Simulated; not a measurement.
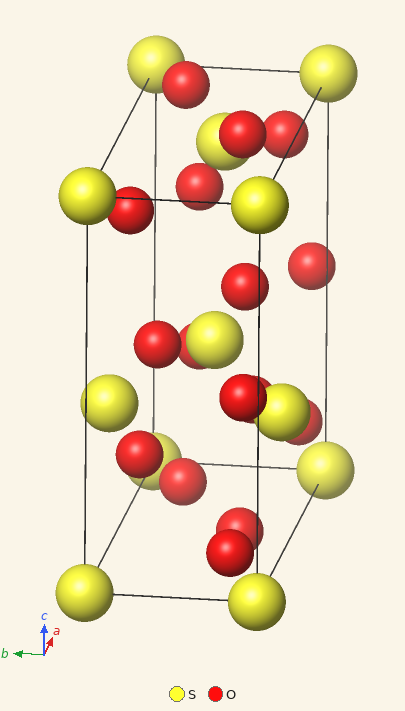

Spheres-only representation of a periodic structure, projected from a general direction. One unit cell is framed, with atoms on its boundary repeated.

SO₃, a = 6.18 Å, b = 4.10 Å, c = 9.27 Å, α = 90.44°, β = 71.20°, γ = 90.02°.

The numbers come from an electronic-structure code, DFT, PAW plane waves, PBE, using plane waves to 420 eV, 3×5×2 k-points, cold smearing of 0.15 eV, no spin polarisation.

### What is the band gap, if any?

An insulator at this level, with a gap of 4.68 eV on the k-mesh (the true edges may lie between mesh points, so the gap can be somewhat smaller).

### Which way would the volume go on relaxing?

The computed pressure is 10.9 GPa (compressed: it would expand). The stress isn't hydrostatic: its largest component is 13.8 GPa in size.

Where the cell comes from: a known structure type with the cell strained and the atoms shaken on purpose. No relaxation was applied. An electronic-structure calculation with the program was run on it.

At this level of theory the cell isn't at rest (compressed, at 11 GPa and force components up to 9.8 eV/Å), so its distances can differ from those at equilibrium, the more so the softer the solid.

Timing: the run behind this (16 atoms in its input) needed 29 s on 2 threads of Arm Neoverse N1. Launch command: `dft run input.yaml --threads 2 --pin off --max-ram 2560MiB --backend cpu --events-out ev --progress --plain --runs-dir out`. The host was shared with other jobs. The program was a development build.
